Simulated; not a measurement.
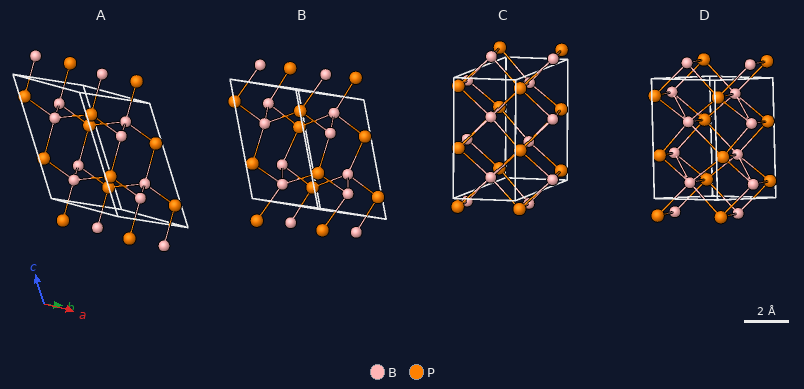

4 geometries from one relaxation of solid BP (built on the TlCl-63 type type), in shuffled order. A ball-and-stick model of the cell of the calculation, reduced to other axes, seen from a free direction. Lengths and directions refer to the drawn axes.

Case: shaken.

Level of theory: DFT, PBEsol, plane waves, PAW. Settings: plane-wave cutoff 420 eV; k-point mesh 6 × 6 × 4; occupations fermi dirac; smearing width 0.05 eV; no spin polarisation; cell and atoms relaxed; force threshold 0.01 eV/Å; at most 120 steps.

### Order the frames from highest to lowest energy.

C, D, B, A. They are steps 0, 7, 13, 25, at +1014 meV per atom, +920 meV per atom, +463 meV per atom relative to the last. The atom that moves furthest relative to the cell is a B atom (1.08 Å roughly along [−3 0 1]). Largest moves by element: B 1.08 Å, P 0.38 Å. The volume changes by +5.7 %, with a 2.923 → 3.203 Å (+9.6 %), b 5.445 → 6.400 Å (+17.5 %), c 5.724 → 6.401 Å (+11.8 %), α 90.0° → 120.0°, β 89.7° → 120.0°, γ 74.5° → 60.0°. Some distances before and after: B–P 2.044 → 3.751 Å, B–P 2.117 → 3.751 Å, B–P 2.166 → 3.751 Å, B–P 1.988 → 3.025 Å. New bonds form: B–B (2.51 → 1.77 Å), B–B (2.52 → 1.77 Å), P–P (3.05 → 2.20 Å), P–P (3.09 → 2.20 Å). Bonds break: B–P (1.99 → 3.03 Å), B–P (2.02 → 3.03 Å), B–P (2.04 → 3.75 Å), B–P (2.05 → 3.03 Å). Bond angles that change, for instance: B–P–B 154.0° → 110.1°, P–B–P 153.9° → 110.1°, P–B–P 153.3° → 110.1°. The space group (tolerance 0.01 Å) goes from P1 (No. 1) to R-3m (No. 166). The energy falls by 1014 meV per atom in 23 accepted moves (25 points after the start). Largest force component: 0.54 eV/Å at the start, 0.00083 eV/Å at the end. The pressure goes from 4.85 to 0.00 GPa. At 2 points the geometry stayed and the basis and grid were re-selected for the new cell (energy shift of 62.6 meV per atom at most each time). Cost: 52 s on 2 threads of AMD EPYC 9R45 96-Core Processor (Zen 5) (shared host), peak memory 0.52 GiB.
